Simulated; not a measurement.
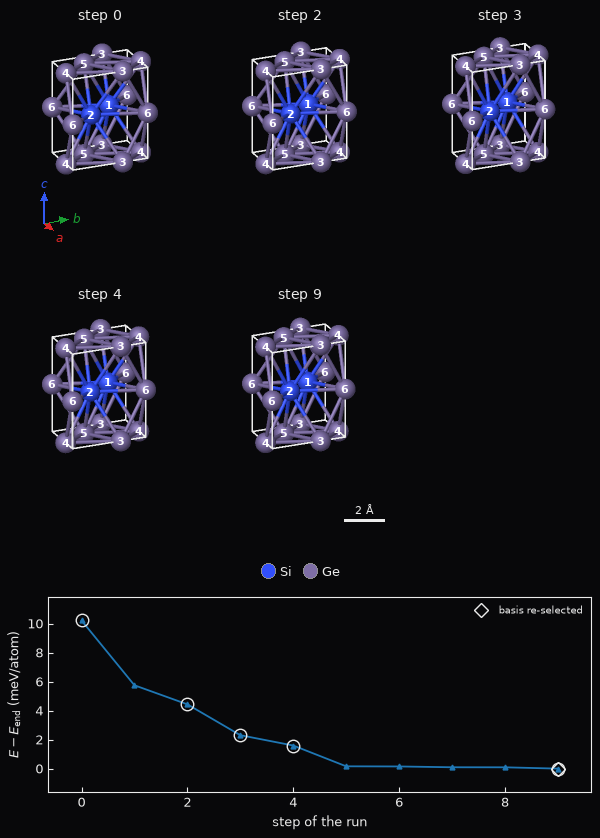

Frames of a relaxation of a crystal of SiGe2 (a generated structure, set up in P-62m), marked on the history of the run. A ball-and-stick model of the cell of the calculation, seen slightly off an axis.

The calculation used DFT PBE, scalar-relativistic, plane waves, PAW. Settings: plane-wave cutoff 420 eV; k-point mesh 12 × 12 × 8; occupations gaussian; smearing width 0.1 eV; no spin polarisation; cell and atoms relaxed; force threshold 0.01 eV/Å; at most 80 steps.

### Describe the path.

The largest moves relative to the cell, 0.030 Å, are those of Ge3, Ge4 and Ge5. Ge4 goes along −a. Si stays in place. The volume changes by +0.1 %, with a = b 5.129 → 4.997 Å (−2.6 %), c 4.719 → 4.980 Å (+5.5 %). Among the contacts that change: Ge3–Ge4 2.961 → 2.859 Å, Ge3–Ge6 2.914 → 3.012 Å, Si1–Ge6 2.961 → 2.885 Å, Si1–Ge3 2.914 → 2.988 Å. The space group stays P-62m (No. 189). After 8 accepted moves (9 points after the start) the energy has fallen by 10.2 meV per atom. Largest force component: 0.22 eV/Å at the start, 0.00027 eV/Å at the end. The pressure goes from −0.04 to 0.01 GPa. At 1 point the geometry stayed and the basis and grid were re-selected for the new cell (energy shift of 0.1 meV per atom at most each time). Cost: 7.1 min on 1 thread of Arm Neoverse V1, with other jobs on the host, peak memory 0.55 GiB. Energy changes below include the shifts from bases selected anew. From step 0 to 2: Ge atoms move most (0.06 Å), volume +0.1 %, energy −5.8 meV per atom. From step 2 to 3: volume +1.1 %, energy −2.1 meV per atom. From step 3 to 4: volume −1.3 %, energy −0.7 meV per atom. From step 4 to 9: volume +0.2 %, energy −1.6 meV per atom.
